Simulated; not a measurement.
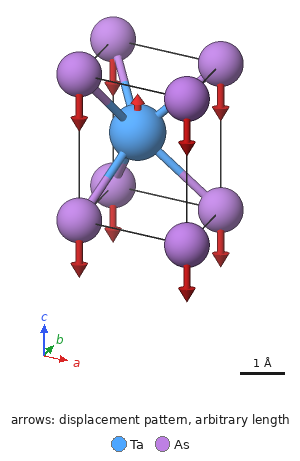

The lowest optical mode of solid TaAs (a generated structure), space group P-6m2 (No. 187), at the zone centre. Displacements are drawn as red arrows; their common scale and sign are arbitrary. The picture is a ball-and-stick view of the cell of the calculation, seen slightly off an axis.

Computed with an electronic-structure code, DFT PBE, scalar-relativistic, plane waves, PAW. Settings: plane-wave cutoff 420 eV; k-point mesh 18 × 18 × 16; occupations fermi dirac; smearing width 0.15 eV; no spin polarisation.

The frequencies depend somewhat on the k-mesh and the smearing.

> Is the structure stable against all modes at this point?

Yes: this softest mode has a real frequency, and so have all others here. That speaks for this wave vector alone: the rest of the zone isn't judged here. This is the A₂″ mode at 238 cm⁻¹, the lowest optical level, infrared-active by symmetry. The As sublattice moves against the Ta sublattice, along c; the kinetic energy is shared as As 71 %, Ta 29 %. In this calculation the crystal has no gap, so free carriers would screen its infrared response.

Run time: the PBE phonon run behind this took 4.6 min (wall time) on one thread of Arm Neoverse V2, with a peak memory of 1.4 GiB. Launch command: `dft run input.yaml --threads 1 --pin off --max-ram 2048MiB --backend cpu --events-out ev --progress --plain --runs-dir out`. The host was shared, so the time is rough. The program was a development build.
